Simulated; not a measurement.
Mo (Fm-3m, No. 225): coordinates from a relaxation with DFT, revPBE, plane waves (420 eV) with PAW, scalar-relativistic; the starting structure was generated, so it need not be a known form of this composition.

```
Mo
1.0
     4.01667    0.00000    0.00000
     0.00000    4.01667    0.00000
     0.00000    0.00000    4.01667
Mo
4
Direct
  0.00000 0.00000 0.00000
  0.00000 0.50000 0.50000
  0.50000 0.00000 0.50000
  0.50000 0.50000 0.00000
```

Question: What will a dark-field STEM-like image along [001] show? The image is simulated as a sum over atoms of Z^1.6, blurred by a 0.91 Å probe (no channelling). The probe carries 15 % of its weight in a tail 2.5 times as wide. The display is stretched by a gamma of 0.8; percentages refer to the linear signal. The speckle of an amorphous layer was added.

Answer: The columns repeat on a square net with a repeat of 2.01 Å (plane group p4mm). All columns are alike (Mo). The shortest distance between visible columns is 2.01 Å in projection. Along the beam the structure repeats every 4.02 Å (by the cell; the image doesn't show it).

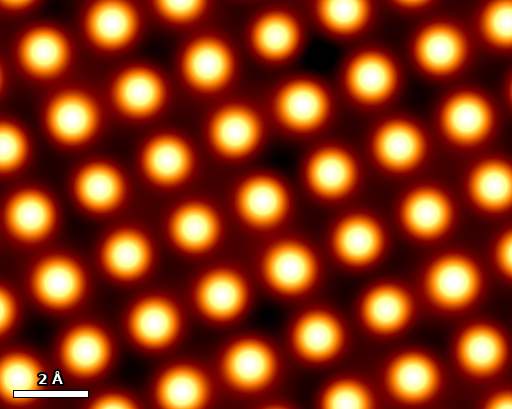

The simulated image.

Run time: the revPBE relaxation behind this took 2.5 s (wall time) on 2 threads (processor not recorded). The program was a development build.
